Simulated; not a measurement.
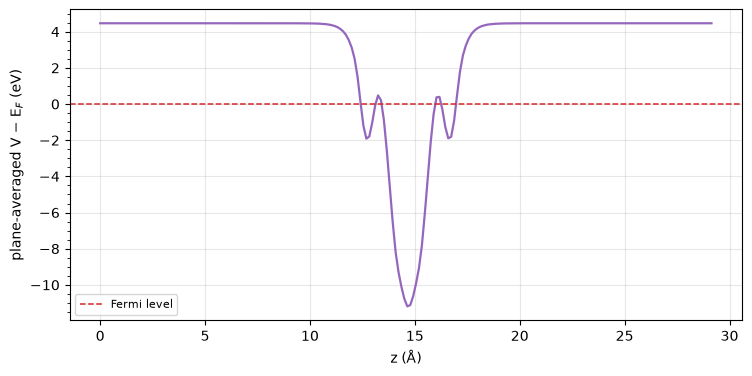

The picture shows: Te2Pt. Plane average of the electrostatic potential (local pseudopotential plus Hartree) felt by an electron across the slab.

Level of theory: DFT PBEsol, scalar-relativistic, plane waves, PAW.

```xyz
3
Lattice="4.0260 0.0000 0.0000 -2.0130 3.4866 0.0000 0.0000 0.0000 29.2800" Properties=species:S:1:pos:R:3 pbc="T T T"
Te    2.0130    1.1622    8.9884
Pt    0.0000    0.0000   10.3701
Te    0.0000    2.3244   11.7515
```

Question: How far above the Fermi level of the calculation is the vacuum level?

Answer: 4.5 eV. The slab has a gap, so where the Fermi level lies in it, or at its edge, is a convention, and this isn't a work function in the metallic sense.

Question: What are the slab's thickness and the vacuum gap?

Answer: The outermost nuclei are 2.8 Å apart, in 3 atomic planes; the rest of the cell's height, 26.5 Å, is vacuum.

Time and hardware: the PBEsol single point behind this (3 atoms in its input) took 7.2 s of wall time on 8 threads of Arm Neoverse V1, with a peak memory of 1.3 GiB. The host was shared, and the program was a development build.
